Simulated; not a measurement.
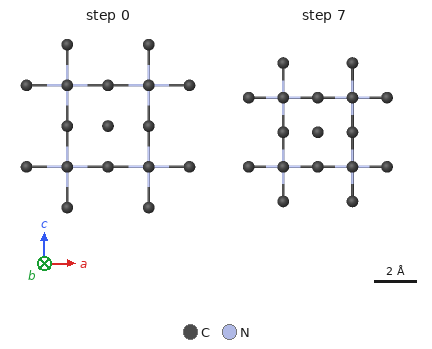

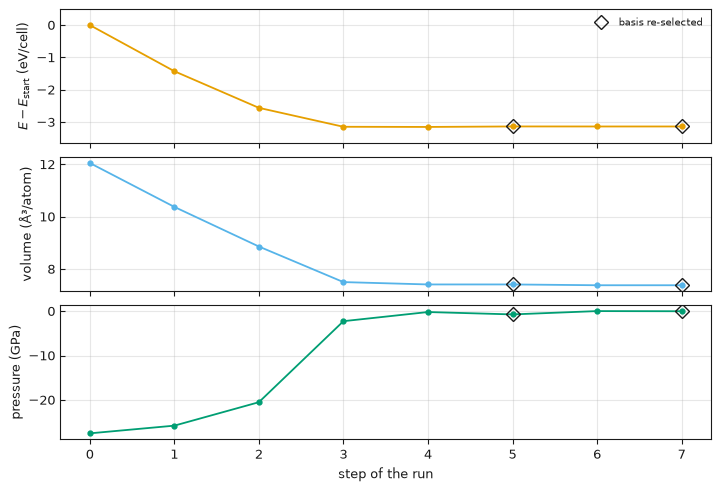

First and last geometry of a relaxation of crystalline C4N (a generated structure, set up in Pm-3m) (coarse preliminary run), with the history of the run. A ball-and-stick model of the cell of the calculation, seen along the b axis.

Computed with an electronic-structure code, DFT PBE, scalar-relativistic, plane waves, PAW. Set-up: plane-wave cutoff 420 eV; k-point mesh 4 × 4 × 4; occupations gaussian; smearing width 0.1 eV; no spin polarisation; cell and atoms relaxed; force threshold 0.04 eV/Å; at most 70 steps.

Question: Did the run converge, and what did it change?

Answer: It converged. Over 5 accepted moves (7 points after the start) the energy falls by 3.137 eV per cell of the calculation. All forces vanish by symmetry, so only the cell relaxes. The pressure goes from −27.53 to −0.02 GPa. At 2 points the geometry stayed and the basis and grid were re-selected for the new cell (energy shift of 15.5 meV per cell of the calculation at most each time). The atoms keep their places relative to the cell (all moves are under 0.005 Å). The drawn cell changes as follows: a = b = c 3.920 → 3.329 Å (−15.1 %); the volume changes by −38.8 %. Near-neighbour distances that change, for instance: C–N 1.960 → 1.665 Å. The space group stays Pm-3m (No. 221). Cost: 4.5 s on 1 thread of Intel(R) Xeon(R) Platinum 8488C (Sapphire Rapids), with other jobs on the host, peak memory 0.36 GiB.

Limits of the set-up: the k-point mesh may be coarse for a cell with partly filled bands.
